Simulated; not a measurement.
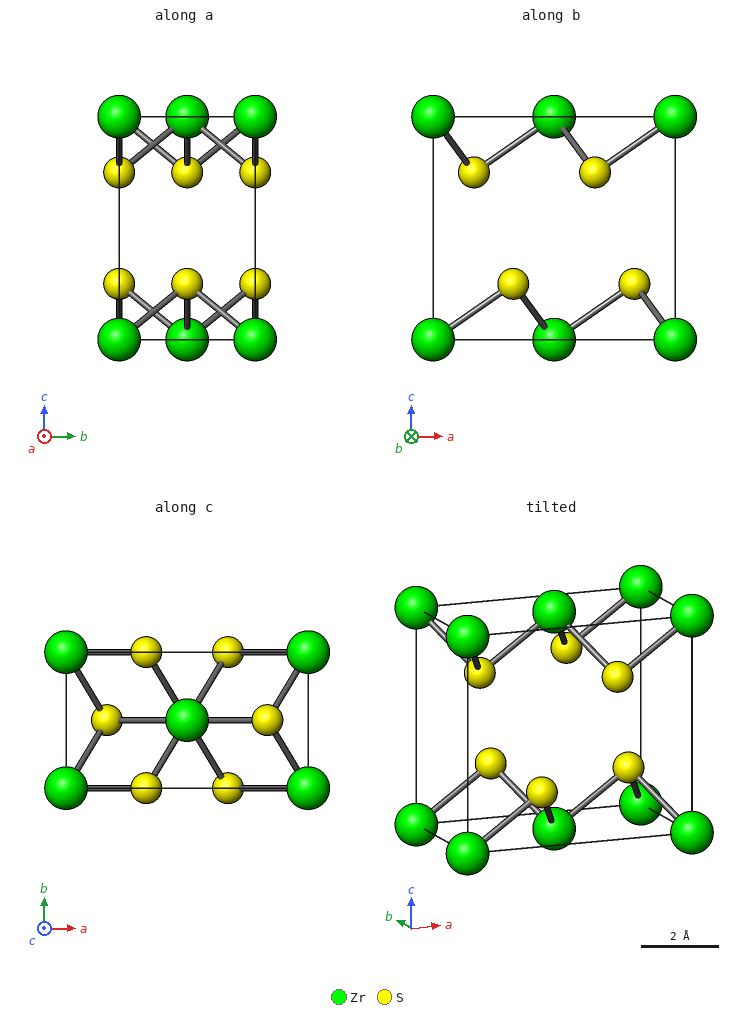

Shown here is a ball-and-stick view of the crystal, taken along the a axis, along the b axis, along the c axis and slightly off an axis. The edges of the conventional unit cell are marked.

Lattice parameters: a = 6.3642 Å, b = 3.5745 Å, c = 5.8569 Å, α = 90.000°, β = 90.000°, γ = 90.000°.

### Set out the cell and atoms as a CIF in P1 with every atom of the cell, with free fractional coordinates to two decimals.

```cif
data_structure
_symmetry_space_group_name_H-M 'P 1'
_symmetry_Int_Tables_number 1
_cell_length_a 6.3642
_cell_length_b 3.5745
_cell_length_c 5.8569
_cell_angle_alpha 90.000
_cell_angle_beta 90.000
_cell_angle_gamma 90.000
_cell_volume 133.24
loop_
_atom_site_label
_atom_site_type_symbol
_atom_site_fract_x
_atom_site_fract_y
_atom_site_fract_z
_atom_site_occupancy
Zr1 Zr 0.00 0.00 0.00 1
S1 S 0.33 0.00 0.25 1
S2 S 0.17 0.50 0.75 1
Zr2 Zr 0.50 0.50 0.00 1
S3 S 0.83 0.50 0.25 1
S4 S 0.67 0.00 0.75 1
```

The cell started as a structure type filled with these elements by a generator (whether the compound takes this form wasn't checked). The cell was then strained or its atoms displaced on purpose. It was run through an electronic-structure code as a DFT input.

Time and hardware: the r2SCAN single point behind this (3 atoms in its input) took 7 s of wall time on 4 threads (processor not recorded). The program was a development build.
